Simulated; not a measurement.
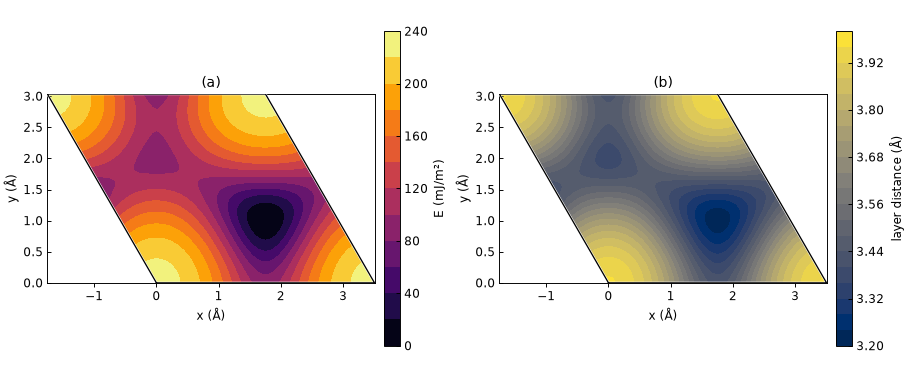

A bilayer of two Te₂Mo sheets of the 1H type, the upper one turned by 180 degrees about the normal (6 atoms in the cell). 
- The upper layer of a bilayer is slid over the lower one; relaxed at each slide: the heights of all atoms; the origin of the map has Te6 above Te2.
- Places are given modulo a cell vector. The map is drawn in real space over the plane of the slide.
- The scan uses a 6 × 6 grid; 10 points were computed and 26 follow by symmetry.
- All energies are given in mJ/m² relative to the lowest grid point.
- Theory: DFT PBE+D3(BJ), scalar-relativistic, plane waves, PAW. Settings: cutoff 420 eV, k-mesh 9×9×1, gaussian smearing 0.05 eV, no spin polarisation.

Panel (a) is the energy; panel (b) is the computed layer distance, in Å.

In the figure: filled contours, the outline of one cell of the plane. Between grid points the surface is interpolated.

How does the layer distance vary over the map, and what is it at the lowest grid point?

It runs from 3.22 Å at (4/6, 2/6) of the cell vectors to 3.96 Å at (0/6, 0/6) of the cell vectors. At the lowest grid point, (4/6, 2/6) of the cell vectors, it is 3.22 Å.

PAW datasets: the set soft_1.

A run of the calculation behind this (6 atoms in its input) took 51 min of wall time on one thread of Arm Neoverse V1. The command was `dft run input.yaml --threads 1 --pin off --max-ram 3072MiB --backend cpu --events-out ev --progress --plain --runs-dir out`. The host was shared, and the program was a development build.
